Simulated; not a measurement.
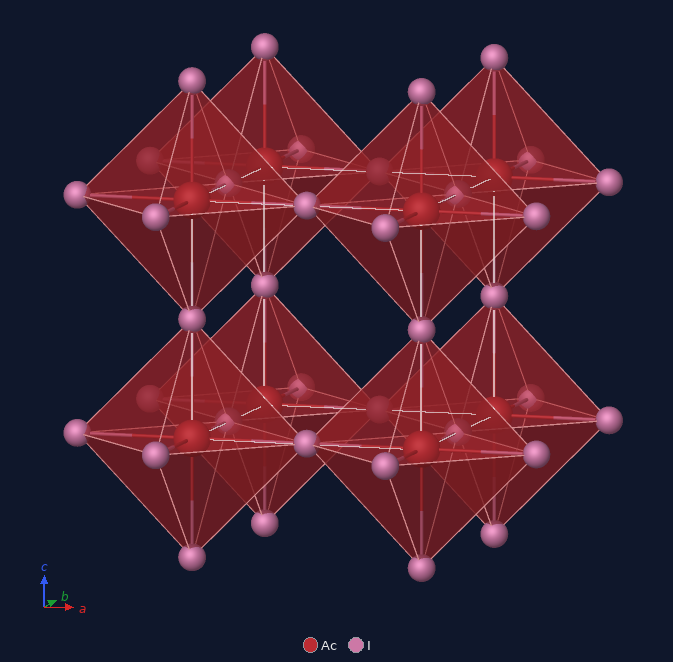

A polyhedral rendering, viewed slightly off an axis. The parallelepiped is the conventional unit cell. A few atoms beyond the faces are included.

AcI₃, ReO₃ type, space group Pm-3m (No. 221), a = 6.510 Å, b = 6.510 Å, c = 6.510 Å, α = 90.00°, β = 90.00°, γ = 90.00°. The structure comes from a structure type filled with these elements by a generator (whether the compound takes this form wasn't checked). Earlier steps of the study may have refined or changed the cell and positions. It went into a calculation with the program.

This one geometry was computed with an electronic-structure code (DFT, plane waves, PAW) at four levels of theory: LDA, PBE, PBEsol and r2SCAN.

**How does the band gap change with the level of theory?**

LDA: a gap of 2.88 eV on the k-mesh; PBEsol: a gap of 2.95 eV on the k-mesh; PBE: a gap of 3.03 eV on the k-mesh; r2SCAN: a gap of 3.49 eV on the k-mesh.

**Collect the results in a table.**

| level | cutoff (eV) | k-mesh of the run's cell | gap (eV) | pressure (GPa) |
| --- | --- | --- | --- | --- |
| LDA | 600 | 6×6×6 | 2.88 | -1.3 |
| PBE | 600 | 6×6×6 | 3.03 | 0.0 |
| PBEsol | 600 | 6×6×6 | 2.95 | -0.8 |
| r2SCAN | 600 | 6×6×6 | 3.49 | 0.0 |

Gaps are taken on the k-mesh, the band path or extra points of each run.

Wall time of the runs with 4 atoms in the input: LDA single point, 19 s; PBEsol single point, 21 s; r2SCAN single point, 30 s; PBE elastic-constant run, 3.2 min. They ran on 2 threads (processor not recorded). The times give a sense of scale, and aren't a controlled comparison. The program was a development build.
